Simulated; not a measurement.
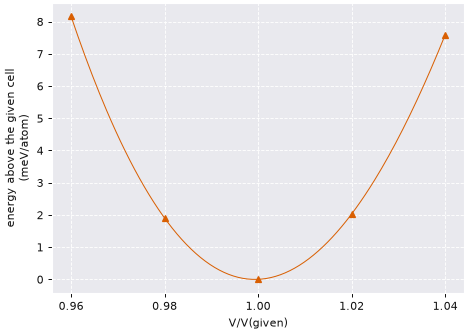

Plotted: energy above the given cell against V/V(given).

How it was computed, with an electronic-structure code: plane-wave density functional theory, PAW datasets, Gaussian smearing 0.05 eV: equation of state, the given zero-pressure cell scaled in volume with shape and atoms relaxed. Level: rPW86-PBE with rVV10, no spin polarisation. The state reached is without moments.

Question: For which of these solids was it computed?
A. LuPt₃, Pm-3m (No. 221), 17.5 Å³/atom
B. YbPd, Pm-3m (No. 221), 21.6 Å³/atom
C. LaI₂, I4/mmm (No. 139), 36.6 Å³/atom

Answer: B, YbPd: energy above the given cell from 0.00 meV/atom to 8.16 meV/atom. The others give: LaI₂, energy above the given cell from 0.00 meV/atom to 5.45 meV/atom; LuPt₃, energy above the given cell from 0.00 meV/atom to 16.43 meV/atom.

For LaI₂, limits of the calculation: no spin-orbit coupling, which matters for these elements.

For LuPt₃, limits of the calculation: no spin-orbit coupling, which matters for these elements.

For YbPd, limits of the calculation: no spin-orbit coupling, which matters for these elements.

Time and hardware: 15 of the runs behind this (inputs of 2 to 4 atoms) needed 0.89 to 12 s of wall time each (median 1.4 s), on 4 threads of Arm Neoverse V2 or Intel Xeon 6975P-C (Granite Rapids). The hosts were shared with other jobs. The program was a development build.
